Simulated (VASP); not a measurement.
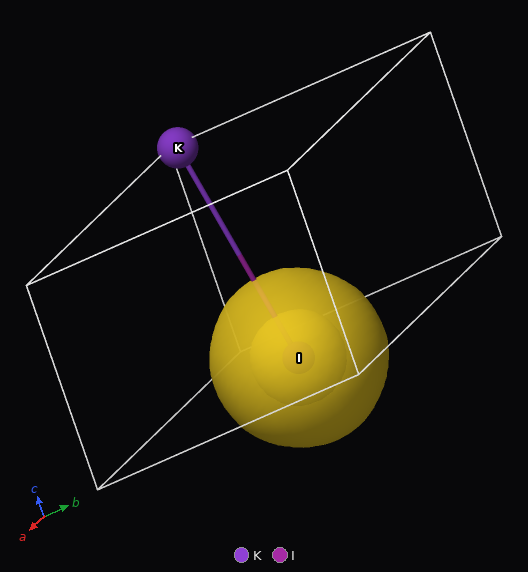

Figure 1: KI. Isosurface of the electron localisation function at 0.85 (yellow), seen at an oblique angle. Only the valence region is drawn (cores and ρ < 0.01 e/Å³ removed). Sticks mark near contacts.

Space group P1; started from the rocksalt prototype, which need not be the ambient phase; changed on purpose from its base cell (strained and displaced).

Level of theory: DFT, PBE, plane waves, PAW (VASP).

**What do the ELF domains correspond to?**

At this value the surface marks out one region wrapped around I (its valence shell), counted in one cell of 2 atoms. Regions shared between cells count once.

Values along the shortest contacts:
K–I (3.39 Å): the ELF is about 0.30 at the midpoint and 0.05 at its lowest between the atoms; a largely ionic contact. K–I (3.45 Å): the ELF is about 0.25 at the midpoint and 0.05 at its lowest between the atoms; an ionic contact with no shared pair.

**Does the calculation make it a metal, or give it a gap?**

It is gapped, with a Kohn–Sham gap of 3.8 eV on the k-point mesh (the band edges may lie off the mesh, which would make the gap smaller).

Run time: the PBE single point behind this (2 atoms in its input) took 4.1 min on one MPI rank of Intel Xeon Platinum 8488C. Launch command: `mpirun -np 1 vasp_std`. The host was shared, so the time is rough.
